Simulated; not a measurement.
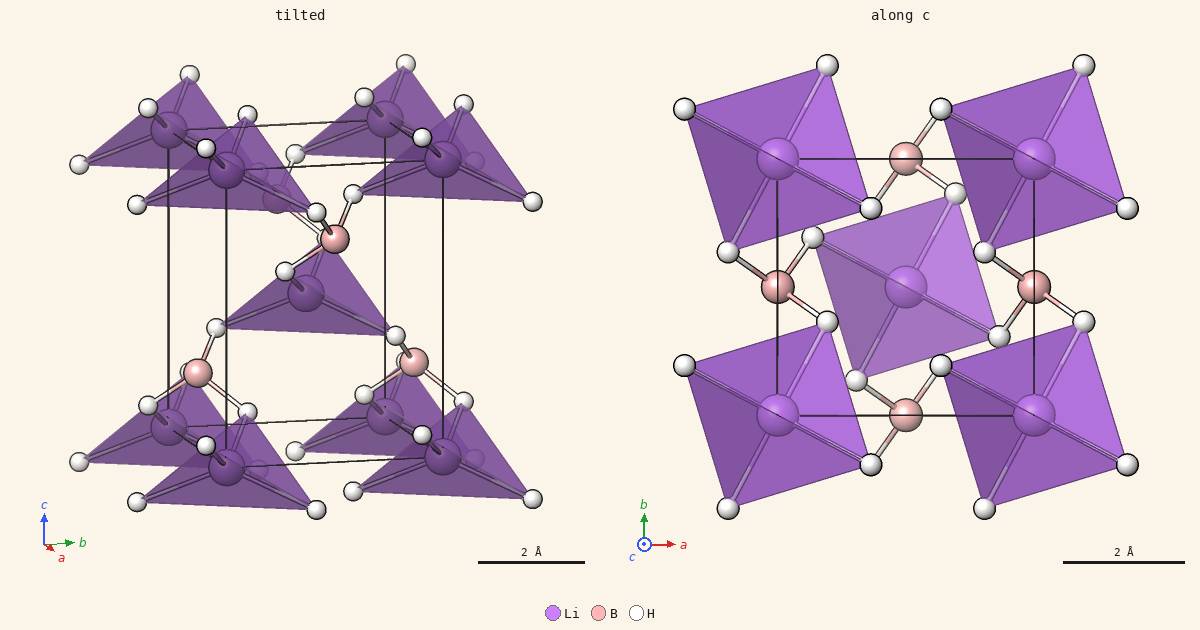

Polyhedral model, viewed slightly off an axis and along the c axis. The lines enclose the conventional unit cell; boundary atoms appear with their images. A few atoms beyond the faces are included.

LiBH4, space group I-4 (No. 82), a = 4.26 Å, b = 4.26 Å, c = 5.76 Å, α = 90.00°, β = 90.00°, γ = 90.00°.

Results below were computed with an electronic-structure code, DFT PBE, scalar-relativistic, plane waves, PAW; the settings were a cutoff energy of 420 eV, k-points about 0.26 Å⁻¹ apart, Gaussian smearing of 0.02 eV, no spin polarisation.

**Classify it as metallic or gapped, with the value.**

An insulator at this level, with a gap of 6.04 eV on the k-mesh (the true edges may lie between mesh points, so the gap can be somewhat smaller).

Source of the structure: a structure type filled with these elements by a generator (whether the compound takes this form wasn't checked). The final geometry of a relaxation with the program, DFT PBE, scalar-relativistic, plane waves, PAW is shown.

The PBE cell relaxation behind this (6 atoms in its input) took 4.5 s on 4 threads of Arm Neoverse N1, with a peak memory of 0.39 GiB. Command: `dft run input.yaml --threads 4 --pin off --max-ram 8192MiB --backend cpu --events-out ev --progress --plain --runs-dir out`. The host was shared, and the program was a development build.
